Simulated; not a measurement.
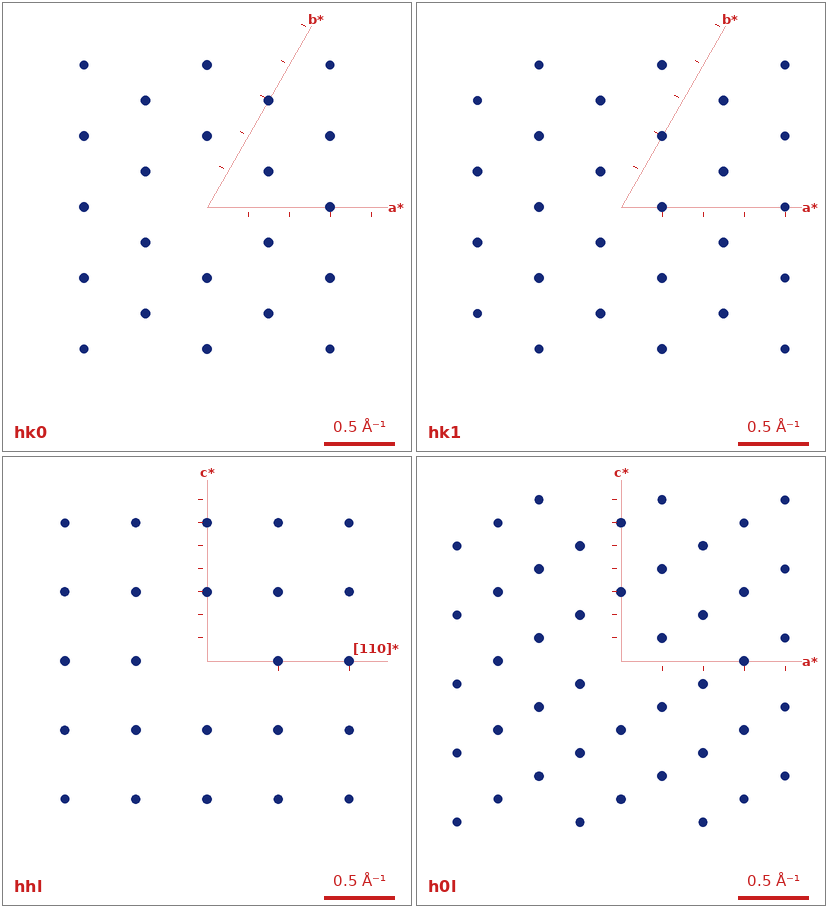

Simulated precession-type sections (neutrons; kinematic intensities, B = 0.5 Å²). The ticks mark integer indices of the conventional cell.

> Read the reciprocal cell and give the direct cell.

a* = 0.295, b* = 0.295, c* = 0.165 Å⁻¹, γ* = 60°; the cell is trigonal with a = 3.92 Å, c = 6.05 Å (hexagonal axes).

> Which reflection conditions do the layers show?

Reflections are present only under these conditions. hkl: −h + k + l = 3n; hk0: −h + k = 3n; h0l: 2h + l = 3n; hhl: l = 3n; 00l: l = 3n. The lattice is rhombohedrally centred (R).

> Which space groups fit?

The intensities have Laue symmetry -3m (the hk0 layer shows 6mm, hk1 shows 3m). With these conditions the candidates are R32 (No. 155), R3m (No. 160), R-3m (No. 166). Diffraction geometry alone does not choose among them; the structure has R-3m. The compound is Hg. Structure: the end point of a relaxation with DFT r2SCAN, scalar-relativistic, plane waves, PAW; the starting structure was generated, so it need not be a known form of this composition.

The r2SCAN cell relaxation behind this needed 6.5 min of wall time on one thread (processor not recorded). The program was a development build.
